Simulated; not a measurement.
Consider CoTe.

Input file:

```
crystal:
  lattice:
    - [4.0365141078, 0.0, 0.0]
    - [-2.0182570539, 3.4957237601, 0.0]
    - [0.0, 0.0, 5.4702022974]
  atoms:
    - { symbol: Co, position: [0.0, 0.0, 0.0] }
    - { symbol: Co, position: [0.0, 0.0, 0.5] }
    - { symbol: Te, position: [0.6666666667, 0.3333333333, 0.25] }
    - { symbol: Te, position: [0.3333333333, 0.6666666667, 0.75] }
basis:
  ecutwfc: 420
kpoints:
  mp_grid: { grid: [12, 12, 8] }
hamiltonian:
  xc: pbe
scf:
  occupations: { method: gaussian, width: 0.1 }
output:
  forces: true
  stress: true
  eigenvalues: true
  write_density: true
  write_potential: true
  elf: true
  volumetric_format: npy
relax:
  adjacent_minimum: "off"
  f_tol: 0.01
  max_steps: 30
  cell: { stress_tol: 0.1, fix: [volume] }
```

Command:

```sh
dft run input.yaml --threads 1 --pin off --max-ram 2560MiB --backend cpu --events-out ev --progress --plain --runs-dir out
```

Below, planes, directions and counts refer to the conventional cell (a = 4.03 Å, b = 4.03 Å, c = 5.48 Å, α = 90.00°, β = 90.00°, γ = 120.00°).

The fields are those of the relaxed geometry.

Space group P6₃/mmc; a generated structure, not necessarily the stable one; changed on purpose from its base cell (volume × 1.10, shape and atoms relaxed); computed pressure about −9 GPa in this cell; computed without spin polarisation.

Level of theory: DFT PBE, scalar-relativistic, plane waves, PAW.

Q: Predict the valence pseudo-density and electron localisation function between the atoms.

A: Co–Te (2.70 Å): the density is about 0.36 e/Å³ at the midpoint; the ELF is about 0.55 at the midpoint.

Q: Does the calculation make it a metal, or give it a gap?

A: It has no gap at the Fermi level in this calculation; for some compounds with open d or f shells that is a failure of the functional, or of the magnetic order tried, and not a property.

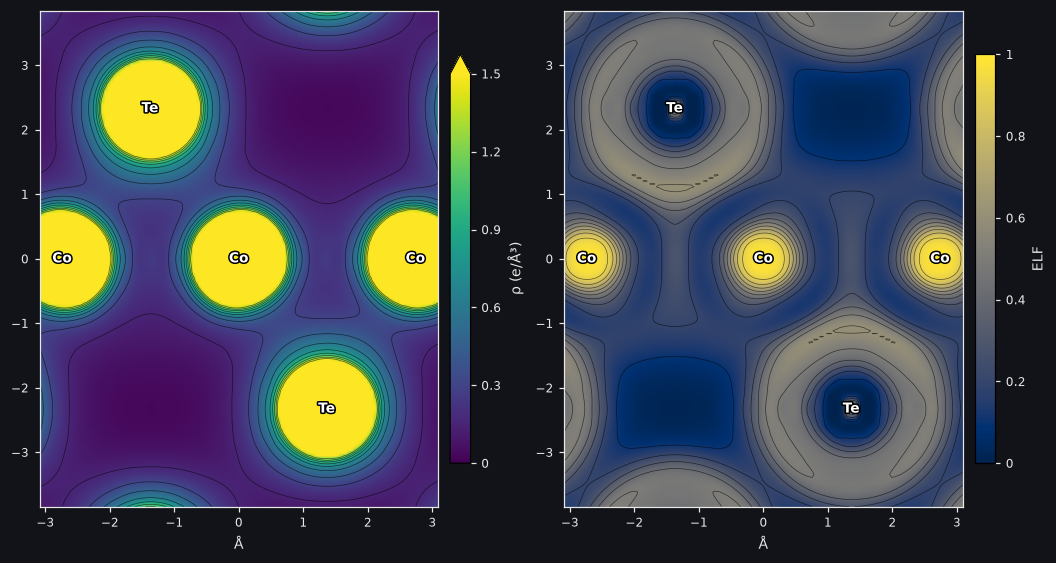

Computed valence pseudo-density and electron localisation function on the (110) plane of the conventional cell, in this order. 

The PBE fixed-volume relaxation behind this (4 atoms in its input) took 39 s on one thread of Intel Xeon Platinum 8223CL (Skylake/Cascade Lake), with a peak memory of 0.55 GiB. The host was shared, and the program was a development build.
